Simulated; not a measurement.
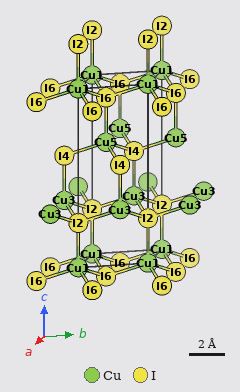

This is the input geometry for a relaxation of solid CuI (a generated structure, set up in R3m). A ball-and-stick model of the cell of the calculation, seen slightly off an axis.

Case: stacking ABC.

Method: DFT PBE, scalar-relativistic, plane waves, PAW.

Input file:
```yaml
crystal:
  lattice:
    - [4.288208587, 0.0, 0.0]
    - [-2.1441042935, 3.7136975731, 0.0]
    - [0.0, 0.0, 10.5841389038]
  atoms:
    - { symbol: Cu, position: [0.0, 0.0, 0.0] }
    - { symbol: I, position: [0.0, 0.0, 0.25] }
    - { symbol: Cu, position: [0.3333333333, 0.6666666667, 0.3333333333] }
    - { symbol: I, position: [0.3333333333, 0.6666666667, 0.5833333333] }
    - { symbol: Cu, position: [0.6666666667, 0.3333333333, 0.6666666667] }
    - { symbol: I, position: [0.6666666667, 0.3333333333, 0.9166666667] }
basis:
  ecutwfc: 420
kpoints:
  mp_grid: { grid: [9, 9, 3] }
hamiltonian:
  xc: pbe
scf:
  occupations: { method: gaussian, width: 0.02 }
output:
  forces: true
  stress: true
  eigenvalues: true
  populations: true
relax:
  adjacent_minimum: "off"
  f_tol: 0.01
  max_steps: 45
  cell: { stress_tol: 0.05 }
```

Run as
```bash
dft run input.yaml --threads 2 --pin off --max-ram 4096MiB --backend cpu --events-out ev --progress --plain --runs-dir out
```

Where does the relaxation end?

Answer. The atoms keep their places relative to the cell (all moves are under 0.005 Å). The drawn cell changes at constant volume: a = b 4.288 → 4.299 Å (+0.3 %), c 10.584 → 10.526 Å (−0.5 %). Among the contacts that change: Cu1–I2 2.646 → 2.634 Å. The space group (tolerance 0.01 Å) goes from R3m (No. 160) to F-43m (No. 216). After 2 accepted moves (3 points after the start) the energy has fallen by 1.3 meV per cell of the calculation. The largest force component goes from 0.026 to 0.0031 eV/Å. Pressure: −0.01 GPa at the start and 0.00 GPa at the end. At 1 point the geometry stayed and the basis and grid were re-selected for the new cell (energy shift of 0.1 meV per cell of the calculation at most each time).

History of the run:

```
step  E − E(0), meV/atom  largest force component, eV/Å  pressure, GPa  volume, Å³/atom                      note
   0                0.00                         0.0256          -0.01           28.092                          
   1               -0.22                         0.0105           0.00           28.079                          
   2               -0.23                         0.0032           0.00           28.080                          
   3               -0.22                         0.0031           0.00           28.080  same geometry, new basis
```

The structure at the end:

```
CELL_PARAMETERS angstrom
4.29904 0.00000 0.00000
-2.14952 3.72308 0.00000
0.00000 0.00000 10.52629
ATOMIC_POSITIONS crystal
Cu 0.00000 0.00000 0.99991
I 0.00000 0.00000 0.25009
Cu 0.33333 0.66667 0.33324
I 0.33333 0.66667 0.58343
Cu 0.66667 0.33333 0.66657
I 0.66667 0.33333 0.91676
```

Time and hardware: a run of the PBE cell relaxation behind this (6 atoms in its input) took 71 s (wall time) on 2 threads of Intel Xeon Platinum 8488C (Sapphire Rapids), with a peak memory of 0.63 GiB. The host was shared, and the program was a development build.
